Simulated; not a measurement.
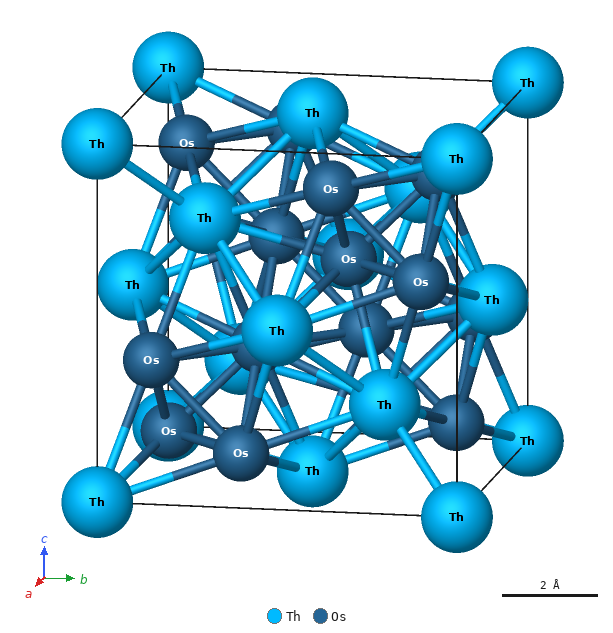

An orthographic ball-and-stick view of the structure, slightly off an axis. Atoms at the boundary of the conventional unit cell (the box) are drawn once for each face, edge or corner they touch.

ThOs₂, cubic Laves phase (C15, MgCu₂ type), space group Fd-3m (No. 227), a = 7.723 Å, b = 7.723 Å, c = 7.723 Å, α = 90.00°, β = 90.00°, γ = 90.00°. The model was built from a structure type known for this compound. Earlier steps of the study may have refined or changed the cell and positions. The program was used for an electronic-structure calculation on it.

This one geometry was computed with an electronic-structure code (DFT, plane waves, PAW) at five levels of theory: PBE with spin-orbit coupling, r2SCAN, PBE, PBEsol and LDA.

> Which level gives the highest pressure at this volume, and what does that say about its equilibrium volume?

Highest: PBE with spin-orbit coupling (0.6 GPa), which points to the largest equilibrium volume. Lowest, with the smallest volume: LDA (-10.7 GPa). Levels within 0.5 GPa of each other can't be told apart.

> How does the band gap change with the level of theory?

All levels give a metal.

> Collect the results in a table.

| level | cutoff (eV) | k-mesh of the run's cell | gap (eV) | pressure (GPa) |
| --- | --- | --- | --- | --- |
| PBE with spin-orbit coupling | 420 | 8×8×8 | metal | 0.6 |
| r2SCAN | 500 | 8×8×8 | metal | -2.5 |
| PBE | 420 | 8×8×8 | metal | 0.0 |
| PBEsol | 420 | 8×8×8 | metal | -7.2 |
| LDA | 420 | 8×8×8 | metal | -10.7 |

Gaps are taken on the k-mesh or band path of each run.

Wall-clock times with 6 atoms in the input: LDA single point, 3.9 s; PBEsol single point, 4.1 s; r2SCAN single point, 10 s; PBE single point, 27 s; PBE single point with spin-orbit coupling, 47 s. They ran on 4 threads of Arm Neoverse V1. Launch command: `dft run input.yaml --threads 4 --pin off --max-ram 8192MiB --backend cpu --events-out ev --progress --plain --runs-dir out`. Each time covers all that its run computed. The hosts were shared, so the times are rough. The program was a development build.
